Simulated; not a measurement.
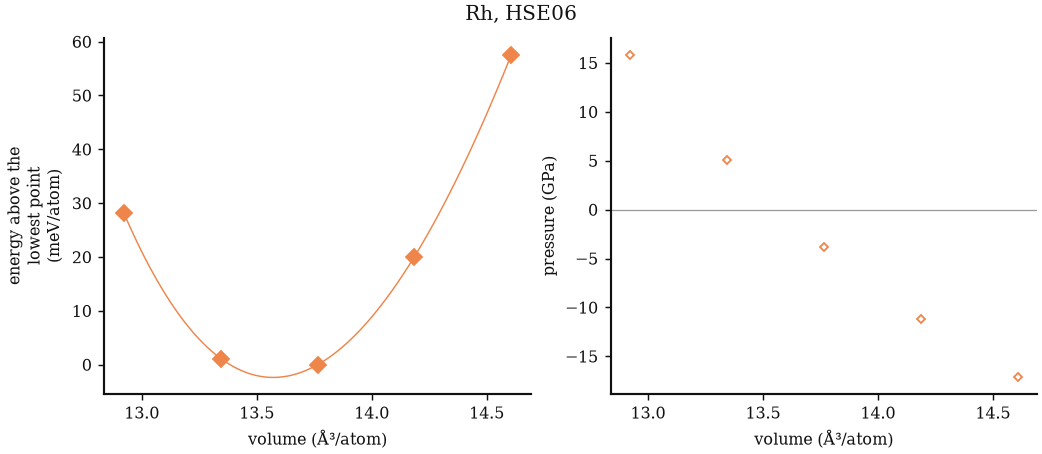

Plotted: energy above the lowest point and pressure against volume for Rh, space group Fm-3m (No. 225) (one of a set of cubic test structures, which need not be the stable phase).

Calculation (development build): equation of state of a cubic crystal from periodic Kohn-Sham density functional theory without spin, third-order Birch-Murnaghan fit to the free energies; pressure corrected for the finite basis. Level: HSE06.

structure type fcc; atoms in cell 1; space group number 225; lattice centring face-centred primitive; k mesh 6×6×6; occupation method Fermi–Dirac; occupation width 0.1 eV; wave cutoff 540 eV; datasets hand-made PAW; density tolerance 1e-10 eV; bands 13; density cutoff ratio 4; search for lower states default; exchange singularity regularized.

### Give the fitted equation-of-state parameters.

A third-order Birch–Murnaghan fit gives V0 = 13.57 Å³/atom, B0 = 284 GPa and B′ = 5.3.

### How does the pressure vary with volume?

It falls from 15.8 GPa at volume 12.92 Å³/atom to −17.2 GPa at 14.61 Å³/atom, and changes sign near 13.58 Å³/atom.

Keep in mind: coarse k-mesh, values are not converged in k.

The computed values:

```
volume (Å³/atom)  energy above the lowest point (meV/atom)  pressure (GPa)
           12.92                                      28.2            15.8
           13.34                                       1.1             5.0
           13.76                                       0.0            -3.9
           14.19                                      20.1           -11.2
           14.61                                      57.6           -17.2
```
